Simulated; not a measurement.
Take the following structure.

```cif
data_structure
_symmetry_space_group_name_H-M 'P 1'
_symmetry_Int_Tables_number 1
_cell_length_a 6.4269
_cell_length_b 3.8910
_cell_length_c 7.6357
_cell_angle_alpha 90.000
_cell_angle_beta 90.000
_cell_angle_gamma 90.000
_cell_volume 190.95
loop_
_atom_site_label
_atom_site_type_symbol
_atom_site_fract_x
_atom_site_fract_y
_atom_site_fract_z
_atom_site_occupancy
Pb1 Pb 0.74473 0.75000 0.10630 1
Pb2 Pb 0.25527 0.25000 0.89370 1
Pb3 Pb 0.75527 0.25000 0.60630 1
Pb4 Pb 0.24473 0.75000 0.39370 1
F1 F 0.14093 0.75000 0.06674 1
F2 F 0.85907 0.25000 0.93326 1
F3 F 0.35907 0.25000 0.56674 1
F4 F 0.64093 0.75000 0.43326 1
F5 F 0.52599 0.75000 0.84296 1
F6 F 0.47401 0.25000 0.15704 1
F7 F 0.97401 0.25000 0.34296 1
F8 F 0.02599 0.75000 0.65704 1
```

Q: Describe what this structure looks like.

A: The material is PbF₂. Space group: Pnma (No. 62). Lattice: primitive orthorhombic. In the cell are 4 Pb, 8 F, which makes 4 formula units. The coordination, counted out to bonding distance, is Pb 7 and F 3 to 4 (mean 3.5).

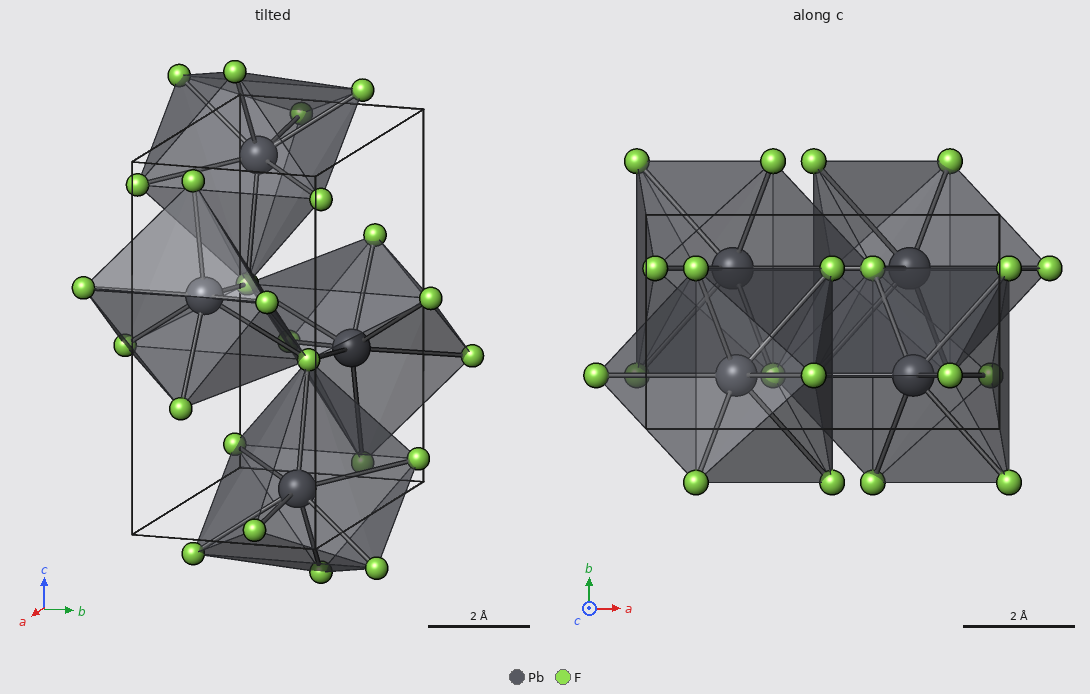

We look at a polyhedral model of the crystal slightly off an axis and along the c axis. One conventional unit cell is framed, with atoms on its boundary repeated. Some atoms of the next cells are drawn as well. Colours: lead dark grey, fluorine green.

Starting structure: a structure as deposited in the Crystallography Open Database. Earlier steps of the study may have refined or changed the cell and positions. It was run through an electronic-structure code as a DFT input.

Time and hardware: the run behind this (12 atoms in its input) took 6.5 min on one thread of Arm Neoverse V1, with a peak memory of 1.3 GiB. Command: `dft run input.yaml --threads 1 --pin off --max-ram 3072MiB --backend cpu --events-out ev --progress --plain --runs-dir out`. The host was shared with other jobs. The program was a development build.
